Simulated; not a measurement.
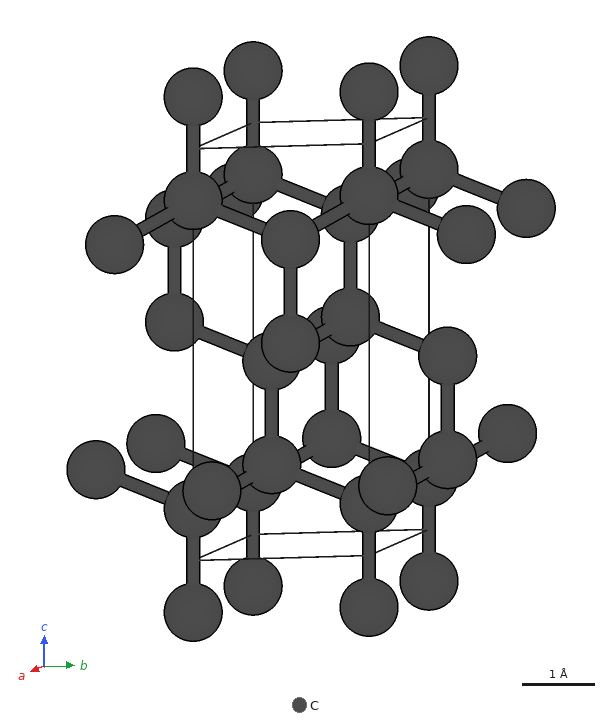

Structure drawing (ball-and-stick), viewed slightly off an axis. Lines trace the edges of the conventional unit cell. Atoms of adjacent cells appear where they bond to atoms in the box.

C, space group R-3m (No. 166), a = 2.517 Å, b = 2.517 Å, c = 5.869 Å, α = 90.00°, β = 90.00°, γ = 120.00°. It goes back to a structure type filled with this element by a generator (whether the element takes this form wasn't checked). The cell was then strained or its atoms displaced on purpose. It went into a calculation with the program.

This one geometry was computed with an electronic-structure code (DFT, plane waves, PAW) at three levels of theory: HSE06, PBE and r2SCAN. It was relaxed with r2SCAN and then strained.

Question: Which level gives the highest pressure at this volume, and what does that say about its equilibrium volume?

Answer: Highest: PBE (29.6 GPa), which points to the largest equilibrium volume. Lowest, with the smallest volume: HSE06 (19.7 GPa). Levels within 0.5 GPa of each other can't be told apart.

Question: How does the band gap change with the level of theory?

Answer: PBE: a gap of 3.99 eV, indirect; r2SCAN: a gap of 4.21 eV, indirect; HSE06: a gap of 5.16 eV, indirect.

Question: Collect the results in a table.

Answer:
| level | cutoff (eV) | k-mesh of the run's cell | gap (eV) | pressure (GPa) |
| --- | --- | --- | --- | --- |
| HSE06 | 420 | 8×8×8 | 5.16 | 19.7 |
| PBE | 420 | 12×12×12 | 3.99 | 29.6 |
| r2SCAN | 500 | 12×12×12 | 4.21 | 25.6 |

Gaps are taken on the k-mesh, the band path or extra points of each run.

Wall-clock times with 2 atoms in the input: PBE single point, 0.87 s; r2SCAN single point, 1.6 s; HSE06 single point, 14 s. They ran on 4 threads of Arm Neoverse N1. Launch command: `dft run input.yaml --threads 4 --pin off --max-ram 3686MiB --backend cpu --events-out ev --progress --plain --runs-dir out`. Each time covers all that its run computed. The hosts were shared, so the times are rough. The program was a development build.
